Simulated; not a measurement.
System: YCu.

Input

```
crystal:
  lattice:
    - [0.0, 2.8814415914, 2.8814415914]
    - [2.8814415914, 0.0, 2.8814415914]
    - [2.8814415914, 2.8814415914, 0.0]
  atoms:
    - { symbol: "Y", position: [0.5, 0.5, 0.5] }
    - { symbol: Cu, position: [0.0, 0.0, 0.0] }
basis:
  ecutwfc: 420
kpoints:
  mp_grid: { grid: [16, 16, 16] }
hamiltonian:
  xc: pbe
scf:
  occupations: { method: gaussian, width: 0.1 }
output:
  forces: true
  stress: true
  eigenvalues: true
  write_density: true
  write_potential: true
  elf: true
  volumetric_format: npy
relax:
  adjacent_minimum: "off"
  f_tol: 0.01
  max_steps: 80
  cell: { stress_tol: 0.05 }
```

Launched as:

```sh
dft run input.yaml --threads 1 --pin off --max-ram 2048MiB --backend cpu --events-out ev --progress --plain --runs-dir out
```

Below, planes, directions and counts refer to the conventional cell (a = 5.76 Å, b = 5.76 Å, c = 5.76 Å, α = 90.00°, β = 90.00°, γ = 90.00°).

The fields are those of the run's last geometry, not of the input's.

Space group Fm-3m; a structure generated by program, which may or may not match a known phase; computed without spin polarisation.

These are results of DFT PBE, scalar-relativistic, plane waves, PAW, not measurements.

Question: What will maps of the valence pseudo-density and electron localisation function show?

Answer: Y–Cu (2.88 Å): the density is about 0.18 e/Å³ at the midpoint; the ELF is about 0.20 at the midpoint; no localised pair shows between them.

Question: Does the calculation make it a metal, or give it a gap?

Answer: It has no gap at the Fermi level in this calculation.

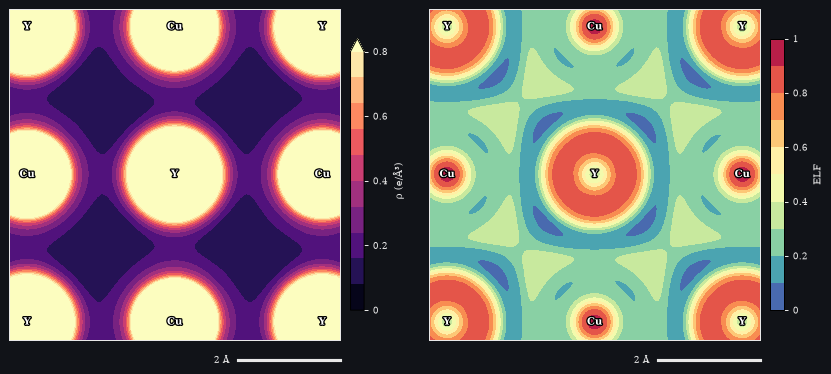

Computed valence pseudo-density and electron localisation function on the (001) plane of the conventional cell, in this order. 

In a PAW calculation such maps are meaningful between the atoms, not at the nuclei.

The PBE cell relaxation behind this (2 atoms in its input) took 15 s (wall time) on one thread of Intel Xeon 6975P-C (Granite Rapids), with a peak memory of 0.49 GiB. The host was shared, and the program was a development build.
